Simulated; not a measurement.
# How much does Al in Co(0001), 2x2 scatter?, part 2 of 3

How strong a scatterer is Al in Co(0001), 2x2, and does relaxation matter?

unnamed code; plane-wave DFT, PBE, PAW files, collinear spin; ballistic transport by layer matching (Landauer), zero bias; PAW set soft_1 (the session's first sound run).

So far: The structure; Transmission at ideal sites.

### Step 2. Transmission at ideal sites (continued)

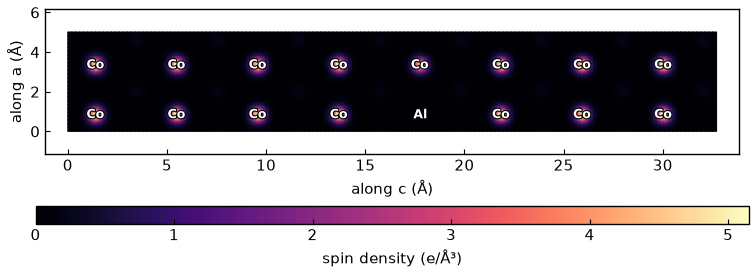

Spin density in the ca plane at fractional y = 0.333, with atoms of Co and Al within 0.2 Å of it.

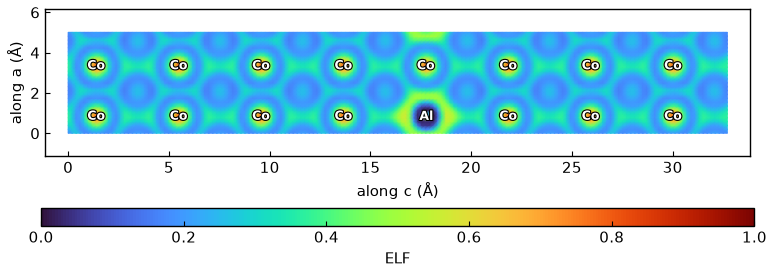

ELF in the ca plane at fractional y = 0.333, with atoms of Co and Al within 0.2 Å of it. It is the smooth field of the valence electrons, not physical close to the nuclei.

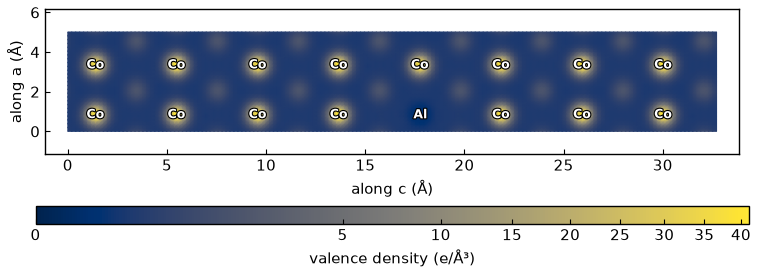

Valence density in the ca plane at fractional y = 0.333, with atoms of Co and Al within 0.2 Å of it. It is the smooth field of the valence electrons, not physical close to the nuclei. The colour scale is stretched toward low values.

Nearest the Fermi level spin up passes 2.10 of 2.33 channels of the lower lead and spin down 2.76 of 5.01.

### Step 3. Resistance at ideal sites

This step: plane-wave DFT, PBE, PAW files, collinear spin; ballistic transport by layer matching (Landauer), zero bias; area resistance of the defect plane and resistivity an atomic per cent; PAW set soft_1.

This step gave:

| Quantity | Value |
| --- | --- |
| area resistance | 0.2152 fΩ m² |
| T over the leads' mean channel count | 0.6523 |
| spin asymmetry γ | 0.5340 (R down - R up) / (R down + R up) |
| resistivity per at.% scaled from this dense plane, with the factor 3/4 for isotropic scattering | 3.158 µΩ cm |

Averaged over the energies near the Fermi level, 65.2 % of the channels pass, which makes 0.215 fΩ m².

By hand, with means over the energies near the Fermi level: RA per spin = A (h/e²)(1/T − ½[1/N₁ + 1/N₂]); spin up: 21.74×10⁻²⁰ m² × 25 813 Ω × (1/2.078 − ½[1/2.319 + 1/2.319]) = 0.281 fΩ m²; spin down: 21.74×10⁻²⁰ m² × 25 813 Ω × (1/2.782 − ½[1/5.132 + 1/5.132]) = 0.924 fΩ m². The spins conduct in parallel, so 1/RA = 1/0.281 + 1/0.924 and RA = 0.215 fΩ m²; γ = (0.924 − 0.281)/(0.924 + 0.281) = 0.53.

### Step 4. Relaxing the neighbours

The neighbours of the defect are let go while the lead's layers stay on their sites, since a lead must repeat to 0.01 Å.

This step: plane-wave DFT, PBE, PAW files, collinear spin; relaxation with the lead's layers held; PAW set soft_1.

Input file input.yaml:

```yaml
crystal:
  lattice:
    - [5.0108, 0.0, 0.0]
    - [-2.5054, 4.3394800933, 0.0]
    - [0.0, 0.0, 32.7144]
  atoms:
    - { symbol: Co, position: [0.1666666667, 0.3333333333, 0.03125], spin: 2.0 }
    - { symbol: Co, position: [0.1666666667, 0.8333333333, 0.03125], spin: 2.0 }
    - { symbol: Co, position: [0.6666666667, 0.3333333333, 0.03125], spin: 2.0 }
    - { symbol: Co, position: [0.6666666667, 0.8333333333, 0.03125], spin: 2.0 }
    - { symbol: Co, position: [0.3333333333, 0.1666666667, 0.09375], spin: 2.0 }
    - { symbol: Co, position: [0.3333333333, 0.6666666667, 0.09375], spin: 2.0 }
    - { symbol: Co, position: [0.8333333333, 0.1666666667, 0.09375], spin: 2.0 }
    - { symbol: Co, position: [0.8333333333, 0.6666666667, 0.09375], spin: 2.0 }
    - { symbol: Co, position: [0.1666666667, 0.3333333333, 0.15625], spin: 2.0 }
    - { symbol: Co, position: [0.1666666667, 0.8333333333, 0.15625], spin: 2.0 }
    - { symbol: Co, position: [0.6666666667, 0.3333333333, 0.15625], spin: 2.0 }
    - { symbol: Co, position: [0.6666666667, 0.8333333333, 0.15625], spin: 2.0 }
    - { symbol: Co, position: [0.3333333333, 0.1666666667, 0.21875], spin: 2.0 }
    - { symbol: Co, position: [0.3333333333, 0.6666666667, 0.21875], spin: 2.0 }
    - { symbol: Co, position: [0.8333333333, 0.1666666667, 0.21875], spin: 2.0 }
    - { symbol: Co, position: [0.8333333333, 0.6666666667, 0.21875], spin: 2.0 }
    - { symbol: Co, position: [0.1666666667, 0.3333333333, 0.28125], spin: 2.0 }
    - { symbol: Co, position: [0.1666666667, 0.8333333333, 0.28125], spin: 2.0 }
    - { symbol: Co, position: [0.6666666667, 0.3333333333, 0.28125], spin: 2.0 }
    - { symbol: Co, position: [0.6666666667, 0.8333333333, 0.28125], spin: 2.0 }
    - { symbol: Co, position: [0.3333333333, 0.1666666667, 0.34375], spin: 2.0 }
    - { symbol: Co, position: [0.3333333333, 0.6666666667, 0.34375], spin: 2.0 }
    - { symbol: Co, position: [0.8333333333, 0.1666666667, 0.34375], spin: 2.0 }
    - { symbol: Co, position: [0.8333333333, 0.6666666667, 0.34375], spin: 2.0 }
    - { symbol: Co, position: [0.1666666667, 0.3333333333, 0.40625], spin: 2.0 }
    - { symbol: Co, position: [0.1666666667, 0.8333333333, 0.40625], spin: 2.0 }
    - { symbol: Co, position: [0.6666666667, 0.3333333333, 0.40625], spin: 2.0 }
    - { symbol: Co, position: [0.6666666667, 0.8333333333, 0.40625], spin: 2.0 }
    - { symbol: Co, position: [0.3333333333, 0.1666666667, 0.46875], spin: 2.0 }
    - { symbol: Co, position: [0.3333333333, 0.6666666667, 0.46875], spin: 2.0 }
    - { symbol: Co, position: [0.8333333333, 0.1666666667, 0.46875], spin: 2.0 }
    - { symbol: Co, position: [0.8333333333, 0.6666666667, 0.46875], spin: 2.0 }
    - { symbol: Al, position: [0.1666666667, 0.3333333333, 0.53125] }
    - { symbol: Co, position: [0.1666666667, 0.8333333333, 0.53125], spin: 2.0 }
    - { symbol: Co, position: [0.6666666667, 0.3333333333, 0.53125], spin: 2.0 }
    - { symbol: Co, position: [0.6666666667, 0.8333333333, 0.53125], spin: 2.0 }
    - { symbol: Co, position: [0.3333333333, 0.1666666667, 0.59375], spin: 2.0 }
    - { symbol: Co, position: [0.3333333333, 0.6666666667, 0.59375], spin: 2.0 }
    - { symbol: Co, position: [0.8333333333, 0.1666666667, 0.59375], spin: 2.0 }
    - { symbol: Co, position: [0.8333333333, 0.6666666667, 0.59375], spin: 2.0 }
    - { symbol: Co, position: [0.1666666667, 0.3333333333, 0.65625], spin: 2.0 }
    - { symbol: Co, position: [0.1666666667, 0.8333333333, 0.65625], spin: 2.0 }
    - { symbol: Co, position: [0.6666666667, 0.3333333333, 0.65625], spin: 2.0 }
    - { symbol: Co, position: [0.6666666667, 0.8333333333, 0.65625], spin: 2.0 }
    - { symbol: Co, position: [0.3333333333, 0.1666666667, 0.71875], spin: 2.0 }
    - { symbol: Co, position: [0.3333333333, 0.6666666667, 0.71875], spin: 2.0 }
    - { symbol: Co, position: [0.8333333333, 0.1666666667, 0.71875], spin: 2.0 }
    - { symbol: Co, position: [0.8333333333, 0.6666666667, 0.71875], spin: 2.0 }
    - { symbol: Co, position: [0.1666666667, 0.3333333333, 0.78125], spin: 2.0 }
    - { symbol: Co, position: [0.1666666667, 0.8333333333, 0.78125], spin: 2.0 }
    - { symbol: Co, position: [0.6666666667, 0.3333333333, 0.78125], spin: 2.0 }
    - { symbol: Co, position: [0.6666666667, 0.8333333333, 0.78125], spin: 2.0 }
    - { symbol: Co, position: [0.3333333333, 0.1666666667, 0.84375], spin: 2.0 }
    - { symbol: Co, position: [0.3333333333, 0.6666666667, 0.84375], spin: 2.0 }
    - { symbol: Co, position: [0.8333333333, 0.1666666667, 0.84375], spin: 2.0 }
    - { symbol: Co, position: [0.8333333333, 0.6666666667, 0.84375], spin: 2.0 }
    - { symbol: Co, position: [0.1666666667, 0.3333333333, 0.90625], spin: 2.0 }
    - { symbol: Co, position: [0.1666666667, 0.8333333333, 0.90625], spin: 2.0 }
    - { symbol: Co, position: [0.6666666667, 0.3333333333, 0.90625], spin: 2.0 }
    - { symbol: Co, position: [0.6666666667, 0.8333333333, 0.90625], spin: 2.0 }
    - { symbol: Co, position: [0.3333333333, 0.1666666667, 0.96875], spin: 2.0 }
    - { symbol: Co, position: [0.3333333333, 0.6666666667, 0.96875], spin: 2.0 }
    - { symbol: Co, position: [0.8333333333, 0.1666666667, 0.96875], spin: 2.0 }
    - { symbol: Co, position: [0.8333333333, 0.6666666667, 0.96875], spin: 2.0 }
magnetization:
  spin_polarized: true
kpoints:
  mp_grid: { grid: [5, 5, 1] }
hamiltonian:
  xc: pbe
  pseudopotentials: { kind: paw, paw: { folder: soft_1 } }
scf:
  occupations: { method: fermi_dirac, width: 0.1 }
relax:
  f_tol: 0.03
  max_steps: 40
  constraints:
    - { sites: [0, 1, 2, 3, 4, 5, 6, 7, 8, 9, 10, 11, 12, 13, 14, 15, 16, 17, 18, 19, 44, 45, 46, 47, 48, 49, 50, 51, 52, 53, 54, 55, 56, 57, 58, 59, 60, 61, 62, 63] }
```

The run is started by

```
dft run input.yaml --threads 4 --pin off --max-ram 15360MiB --backend cpu --events-out ev --progress --plain --runs-dir out
```

Numbers of over 12 decimals in the logs are rounded to 6 here.

The program printed:

```text
Warning: crystal.symmetry: narrowed to the stabiliser of the relax constraints — unitary ops 12 → 6; lowered at sites 20, 21, 22, 23, 44, 45, 46, 47 (the operations that carried what is held of a site onto what its image site leaves free; the constrained walk keeps no symmetry that its constraints do not admit)
[...]
Crystal: 64 atoms, lattice volume = 711.351 Å³
Basis set: ecut = 420 eV, 14011 PW (Γ), exchange–correlation on 72×72×450 points (8 copies of the dense FFT grid, shifted against one another)
Bands: 720, of which v1, the nominal top of the filled ones, is band 537 counted from 1 (536 counted from 0)
Symmetry: 6 space group operations
k-points: 5 of 25 (time reversal used)
[...]
Starting moments: Σ|m| = 126 μB on 63 of 64 sites
[...]
SCF iter   1: F=—  HF=-323465.964645 eV  |F-HF|=—  |Δ(HF+E_count)|=         —  Δρ=6.84e-2 (↑3.29e-2 ↓6.84e-2)  dr2=5.29e1  dr2_m=2.89e0  M=113.135 μB ∫|m|=118.458 μB  β_m=0.30  ethr=3.10e-3  ⟨swp⟩=4.9  Hψ=25156  notcnv=0  defer=170
[...]
SCF iter  16: F=-323487.019863 eV  HF=-323487.019870 eV  |F-HF|=6.86e-6  |Δ(HF+E_count)|=   6.02e-7  Δρ=2.57e-5 (↑6.78e-6 ↓2.57e-5)  dr2=7.52e-6  dr2_m=6.97e-7  M=103.310 μB ∫|m|=113.758 μB  ethr=1.25e-9  ⟨swp⟩=2.2  Hψ=17348  notcnv=0
SCF 1 converged in 16 iterations: F = -323487.019863 eV  dr2 = 7.52e-6
[...]
relax step   1: F+E_penalty+E_count = -323487.01986297 eV  Δ(F+E_penalty+E_count) = +0.000e0 eV  max|allowed force component| = 3.545e-1 eV/Å  Δτ_max = 0.0000 Å  (16 SCF iters, dr2 threshold 2.25e-5 eV, accepted)
[...]
Starting moments: Σ|m| = 126 μB on 63 of 64 sites; this step starts from the density that it was given
[...]
iter 1 solved again at ethr=1.79e-6 eV; its pass at ethr=3.10e-3 eV (dr2=1.93e-2 eV) is discarded
[...]
SCF iter  11: F=-323487.048691 eV  HF=-323487.048693 eV  |F-HF|=1.38e-6  |Δ(HF+E_count)|=   7.17e-8  Δρ=5.72e-6 (↑1.12e-6 ↓5.72e-6)  dr2=1.41e-6  dr2_m=3.54e-8  M=103.309 μB ∫|m|=113.761 μB  ethr=2.11e-10  ⟨swp⟩=2.0  Hψ=9922  notcnv=0
SCF 2 converged in 11 iterations: F = -323487.048691 eV  dr2 = 1.41e-6
relax step   2: F+E_penalty+E_count = -323487.04869117 eV  Δ(F+E_penalty+E_count) = -2.883e-2 eV  max|allowed force component| = 2.255e-1 eV/Å  Δτ_max = 0.0183 Å  (11 SCF iters, dr2 threshold 7.85e-6 eV, accepted)
SCF iter   1: F=—  HF=-323487.074435 eV  |F-HF|=—  |Δ(HF+E_count)|=         —  Δρ=9.90e-4 (↑9.90e-4 ↓9.84e-4)  dr2=5.04e-2  dr2_m=2.65e-3  M=103.313 μB ∫|m|=113.771 μB  β_m=0.65  ethr=4.15e-5  ⟨swp⟩=5.0  Hψ=15001  notcnv=0  defer=1027
[...]
SCF iter  12: F=-323487.069524 eV  HF=-323487.069526 eV  |F-HF|=1.55e-6  |Δ(HF+E_count)|=   1.65e-8  Δρ=5.16e-6 (↑9.94e-7 ↓5.16e-6)  dr2=1.58e-6  dr2_m=2.88e-8  M=103.305 μB ∫|m|=113.760 μB  ethr=2.36e-10  ⟨swp⟩=2.2  Hψ=10525  notcnv=0
SCF 3 converged in 12 iterations: F = -323487.069524 eV  dr2 = 1.58e-6
relax step   3: F+E_penalty+E_count = -323487.06952409 eV  Δ(F+E_penalty+E_count) = -2.083e-2 eV  max|allowed force component| = 2.328e-2 eV/Å  Δτ_max = 0.0310 Å  (12 SCF iters, dr2 threshold 3.18e-6 eV, accepted)
[...]
SCF iter   4: F=-323487.069526 eV  HF=-323487.069526 eV  |F-HF|=4.36e-8  |Δ(HF+E_count)|=   3.09e-9  Δρ=1.04e-6 (↑3.15e-7 ↓1.04e-6)  dr2=4.43e-8  dr2_m=9.08e-10  M=103.305 μB ∫|m|=113.760 μB  ethr=1.35e-12  ⟨swp⟩=1.1  Hψ=14673  notcnv=0
SCF 4 converged in 4 iterations: F = -323487.069526 eV  dr2 = 4.43e-8
[...]
relax step   4: F+E_penalty+E_count = -323487.06952558 eV  Δ(F+E_penalty+E_count) = -1.497e-6 eV  max|allowed force component| = 2.333e-2 eV/Å  Δτ_max = 0.0000 Å  (4 SCF iters, accepted)
SCF converged after 4 iterations
Magnetization: 103.3051 μB (588.6526 up, 485.3474 down)
Absolute magnetization: 113.8704 μB (∫|ρ↑−ρ↓|, with the PAW one-centre terms)
[...]
Per-site moments (μB) at R_I (Å): [(1.740984, 1.033141), (1.741773, 1.033141), (1.741773, 1.033141), (1.741773, 1.033141), (1.741931, 1.033141), (1.741931, 1.033141), (1.741931, 1.033141), (1.741738, 1.033141), (1.741916, 1.033141), (1.742757, 1.033141), (1.742757, 1.033141), (1.742757, 1.033141), (1.741579, 1.033141), (1.741579, 1.033141), (1.741579, 1.033141), (1.742996, 1.033141), (1.738888, 1.030307), (1.739244,  [...]
Free energy (F): -323487.069526 eV
[...]
Internal energy: -323485.135501 eV  (E = F + TS)
E sigma→0 (E₀):  -323486.102513 eV
Entropy (-TS):   -1.934025 eV (-30.219 meV/atom)
Fermi energy:    18.066046 eV
[...]
--- Forces (eV/Å), atoms counted from 1 ---
  atom   1  Co     0.00000000     0.00000000     0.00034266
  atom   2  Co     0.00008136     0.00004697     0.00032076
  atom   3  Co     0.00000000    -0.00009394     0.00032076
  atom   4  Co    -0.00008136     0.00004697     0.00032076
  atom   5  Co     0.00085723    -0.00049492    -0.00245479
  atom   6  Co    -0.00000000     0.00098984    -0.00245479
  atom   7  Co    -0.00085723    -0.00049492    -0.00245479
  atom   8  Co     0.00000000    -0.00000000    -0.00143093
  atom   9  Co     0.00000000     0.00000000     0.00765504
  atom  10  Co    -0.00053520    -0.00030900     0.00153732
  atom  11  Co    -0.00000000     0.00061799     0.00153732
  atom  12  Co     0.00053520    -0.00030900     0.00153732
  atom  13  Co    -0.00236215     0.00136379    -0.01174032
  atom  14  Co     0.00000000    -0.00272757    -0.01174032
  atom  15  Co     0.00236215     0.00136379    -0.01174032
  atom  16  Co     0.00000000    -0.00000000    -0.01188665
  atom  17  Co     0.00000000     0.00000000    -0.04357369
  atom  18  Co    -0.00476173    -0.00274918    -0.02476038
  atom  19  Co     0.00000000     0.00549837    -0.02476038
  atom  20  Co     0.00476173    -0.00274918    -0.02476038
  atom  21  Co     0.00243632    -0.00140661     0.00509706
  atom  22  Co    -0.00000000     0.00281322     0.00509706
  atom  23  Co    -0.00243632    -0.00140661     0.00509706
  atom  24  Co     0.00000000    -0.00000000    -0.00372334
  atom  25  Co    -0.00000000     0.00000000    -0.01000493
  atom  26  Co    -0.00870062    -0.00502330    -0.01487494
  atom  27  Co     0.00000000     0.01004661    -0.01487494
  atom  28  Co     0.00870062    -0.00502330    -0.01487494
  atom  29  Co    -0.01259259     0.00727034     0.00111346
  atom  30  Co     0.00000000    -0.01454067     0.00111346
  atom  31  Co     0.01259259     0.00727034     0.00111346
  atom  32  Co    -0.00000000    -0.00000000     0.02316216
  atom  33  Al     0.00000000    -0.00000000     0.00025020
  atom  34  Co     0.00701371     0.00404937     0.00098368
  atom  35  Co     0.00000000    -0.00809873     0.00098368
  atom  36  Co    -0.00701371     0.00404937     0.00098368
  atom  37  Co    -0.01288834     0.00744109    -0.00267627
  atom  38  Co    -0.00000000    -0.01488218    -0.00267627
  atom  39  Co     0.01288834     0.00744109    -0.00267627
  atom  40  Co    -0.00000000    -0.00000000    -0.02333389
[...]
atom  53  Co    -0.00165734     0.00095687     0.00111140
  atom  54  Co     0.00000000    -0.00191373     0.00111140
  atom  55  Co     0.00165734     0.00095687     0.00111140
  atom  56  Co    -0.00000000    -0.00000000     0.00205967
  atom  57  Co     0.00000000     0.00000000    -0.00345803
  atom  58  Co    -0.00056068    -0.00032371     0.00141630
  atom  59  Co     0.00000000     0.00064742     0.00141630
  atom  60  Co     0.00056068    -0.00032371     0.00141630
  atom  61  Co     0.00075148    -0.00043387     0.00095958
  atom  62  Co     0.00000000     0.00086773     0.00095958
  atom  63  Co    -0.00075148    -0.00043387     0.00095958
  atom  64  Co     0.00000000    -0.00000000     0.00013862
  max |Σ_I F_I| component: 8.61e-8 eV/Å
--- Relaxed structure (4 steps of the walk, 4 accepted, 0 SCFs on fresh bases) ---
  F+E_penalty+E_count = -323487.06952558 eV   max|allowed force component| = 2.333e-2 eV/Å
  atoms:
    - { symbol: Co, position: [0.166667, 0.333333, 0.03125] }
    - { symbol: Co, position: [0.166667, 0.833333, 0.03125] }
    - { symbol: Co, position: [0.666667, 0.333333, 0.03125] }
    - { symbol: Co, position: [0.666667, 0.833333, 0.03125] }
    - { symbol: Co, position: [0.333333, 0.166667, 0.093750] }
    - { symbol: Co, position: [0.333333, 0.666667, 0.093750] }
    - { symbol: Co, position: [0.833333, 0.166667, 0.093750] }
    - { symbol: Co, position: [0.833333, 0.666667, 0.093750] }
    - { symbol: Co, position: [0.166667, 0.333333, 0.156250] }
    - { symbol: Co, position: [0.166667, 0.833333, 0.156250] }
    - { symbol: Co, position: [0.666667, 0.333333, 0.156250] }
    - { symbol: Co, position: [0.666667, 0.833333, 0.156250] }
    - { symbol: Co, position: [0.333333, 0.166667, 0.21875] }
    - { symbol: Co, position: [0.333333, 0.666667, 0.21875] }
    - { symbol: Co, position: [0.833333, 0.166667, 0.21875] }
    - { symbol: Co, position: [0.833333, 0.666667, 0.21875] }
    - { symbol: Co, position: [0.166667, 0.333333, 0.281250] }
    - { symbol: Co, position: [0.166667, 0.833333, 0.281250] }
    - { symbol: Co, position: [0.666667, 0.333333, 0.281250] }
    - { symbol: Co, position: [0.666667, 0.833333, 0.281250] }
    - { symbol: Co, position: [0.333473, 0.166527, 0.343466] }
    - { symbol: Co, position: [0.333473, 0.666947, 0.343466] }
    - { symbol: Co, position: [0.833053, 0.166527, 0.343466] }
    - { symbol: Co, position: [0.833333, 0.666667, 0.343308] }
    - { symbol: Co, position: [0.166667, 0.333333, 0.405526] }
    - { symbol: Co, position: [0.166733, 0.833367, 0.406031] }
    - { symbol: Co, position: [0.666633, 0.333267, 0.406031] }
    - { symbol: Co, position: [0.666633, 0.833367, 0.406031] }
    - { symbol: Co, position: [0.334249, 0.165751, 0.467265] }
    - { symbol: Co, position: [0.334249, 0.668498, 0.467265] }
    - { symbol: Co, position: [0.831502, 0.165751, 0.467265] }
    - { symbol: Co, position: [0.833333, 0.666667, 0.468857] }
    - { symbol: Al, position: [0.166667, 0.333333, 0.531109] }
    - { symbol: Co, position: [0.167470, 0.833735, 0.531112] }
    - { symbol: Co, position: [0.666265, 0.332530, 0.531112] }
    - { symbol: Co, position: [0.666265, 0.833735, 0.531112] }
    - { symbol: Co, position: [0.334244, 0.165756, 0.594951] }
    - { symbol: Co, position: [0.334244, 0.668489, 0.594951] }
    - { symbol: Co, position: [0.831511, 0.165756, 0.594951] }
    - { symbol: Co, position: [0.833333, 0.666667, 0.593363] }
    - { symbol: Co, position: [0.166667, 0.333333, 0.656714] }
[...]
- { symbol: Co, position: [0.333333, 0.166667, 0.843750] }
    - { symbol: Co, position: [0.333333, 0.666667, 0.843750] }
    - { symbol: Co, position: [0.833333, 0.166667, 0.843750] }
    - { symbol: Co, position: [0.833333, 0.666667, 0.843750] }
    - { symbol: Co, position: [0.166667, 0.333333, 0.906250] }
    - { symbol: Co, position: [0.166667, 0.833333, 0.906250] }
    - { symbol: Co, position: [0.666667, 0.333333, 0.906250] }
    - { symbol: Co, position: [0.666667, 0.833333, 0.906250] }
    - { symbol: Co, position: [0.333333, 0.166667, 0.968750] }
    - { symbol: Co, position: [0.333333, 0.666667, 0.968750] }
    - { symbol: Co, position: [0.833333, 0.166667, 0.968750] }
    - { symbol: Co, position: [0.833333, 0.666667, 0.968750] }
```

The job ended after 35 min (4 threads of Arm Neoverse V1, shared host; peak memory 6.6 GiB; 2.3 h of CPU time).

Step by step:

```tsv
step	energy less that of the first step (eV)	largest force component (eV/Å)
1	0.0000	0.3545
2	-0.0288	0.2255
3	-0.0497	0.0233
4	-0.0497	0.0233
```

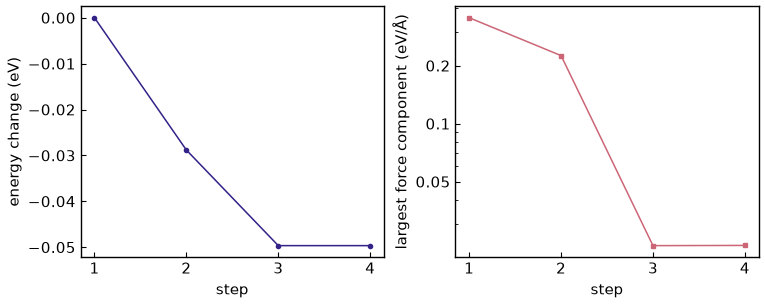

Energy and largest force along the relaxation.

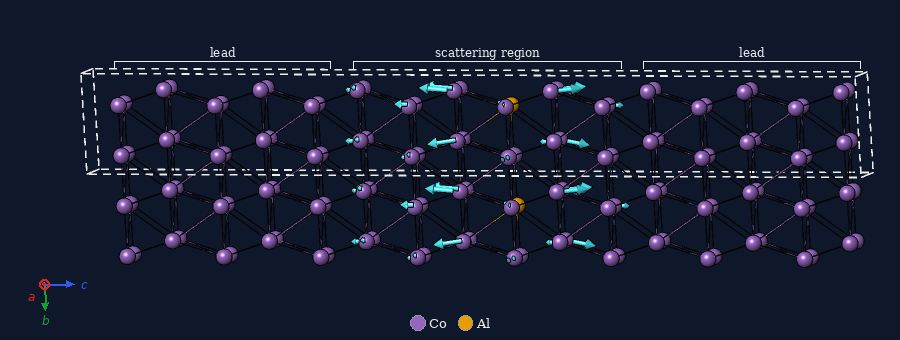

Displacements in the relaxation, exaggerated; the longest in the cell stands for 0.05 Å. 1×2×1 cells are drawn.

The atoms that moved most (Å):

```tsv
atom	dx	dy	dz	length
Co30	0.000	0.008	-0.049	0.049
Co29	0.007	-0.004	-0.049	0.049
Co31	-0.007	-0.004	-0.049	0.049
Co38	0.000	0.008	0.039	0.040
Co37	0.007	-0.004	0.039	0.040
Co39	-0.007	-0.004	0.039	0.040
Co25	0.000	0.000	-0.024	0.024
Co41	0.000	0.000	0.015	0.015
```

Numbers from this step:

```yaml
free_energy: -323487.0695 eV
energy_at_zero_smearing: -323486.1025 eV
```

The largest force component on a free atom ends at 0.023 eV/Å, under the tolerance of 0.03, after 4 steps.

(Part 2 of 3 ends here.)

[Logs are printed without paths, hosts, clocks, repeated set-up lines and the standing remarks that a program may print on its own settings, such as how far it seeks lower states.]

[Hosts, paths, dates, database ids (printed as entryN), source tags and the programs' standing remarks are cut or masked in the printed files.]
